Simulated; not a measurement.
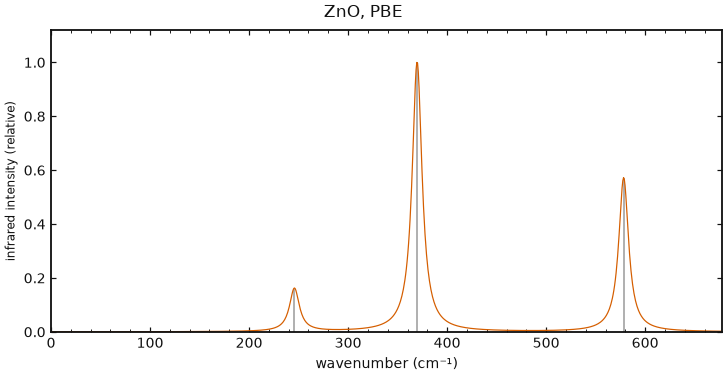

Plotted: infrared spectrum of the zone-centre phonons for ZnO, space group I-43m (No. 217) (cell built by us, not taken from a database). Lines are broadened by Lorentzians of 12 cm⁻¹ full width; the spectrum is scaled to its strongest line. These are zero-field (TO) frequencies; inactive modes don't show.

Structure:
```xyz
8
Lattice="-3.1353 3.1353 3.1353 3.1353 -3.1353 3.1353 3.1353 3.1353 -3.1353" Properties=species:S:1:pos:R:3 pbc="T T T"
Zn    1.0334    1.0334    1.0334
Zn    2.1019    2.1019   -2.1019
Zn    2.1019   -2.1019    2.1019
Zn   -2.1019    2.1019    2.1019
O     2.1203    2.1203    2.1203
O     1.0150    1.0150   -1.0150
O     1.0150   -1.0150    1.0150
O    -1.0150    1.0150    1.0150
```

Calculation: infrared-active and silent optical phonons at the zone centre of an insulator with atoms at rest in the given cell, intensity summed over the level, zero macroscopic field, imaginary frequencies are negative; PAW. Level: PBE, no spin polarisation.

wave cutoff 420 eV; k mesh 6×6×6; occupations fixed; pressure 0 GPa.

Which are the strongest infrared lines?

Answer. The strongest infrared line is at 369.7 cm⁻¹, followed by 578.3 (57 % of it) and 245.8 (16 % of it).

Cost: the PBE phonon run behind this took 5.5 min of wall time on one thread of Arm Neoverse V2, with a peak memory of 1.7 GiB. The command was `dft run input.yaml --threads 1 --pin off --max-ram 2560MiB --backend cpu --events-out ev --progress --plain --runs-dir out`. The host was shared, so the time is rough. The program was a development build.
